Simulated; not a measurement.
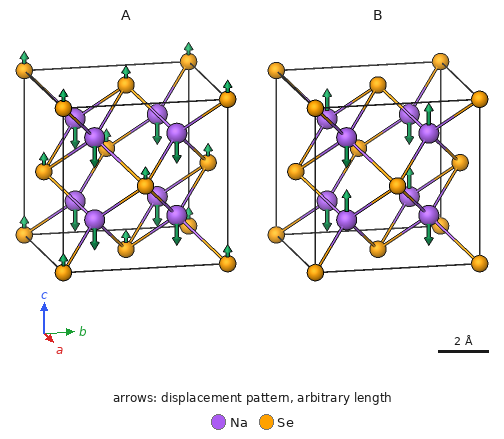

Modes of crystalline Na2Se (a generated structure), space group Fm-3m (No. 225), at the zone centre (one member of each degenerate set). Displacements are drawn as green arrows; their common scale and sign are arbitrary. A ball-and-stick model of the conventional cell (4 times the calculation's cell), seen slightly off an axis. Lengths and directions refer to the drawn axes.

Theory: DFT PBE, scalar-relativistic, plane waves, PAW.

Frequencies are those without the non-analytic (LO–TO) term.

Give the symmetry species and the selection rules of each.

A is T₁u, infrared-active by symmetry (151 cm⁻¹). B is T₂g, Raman-active by symmetry (170 cm⁻¹). The crystal has a centre of inversion, so no mode is both.

The PBE phonon run behind this took 3.6 min of wall time on one thread of Arm Neoverse V2, with a peak memory of 0.87 GiB. The host was shared with other jobs. The program was a development build.
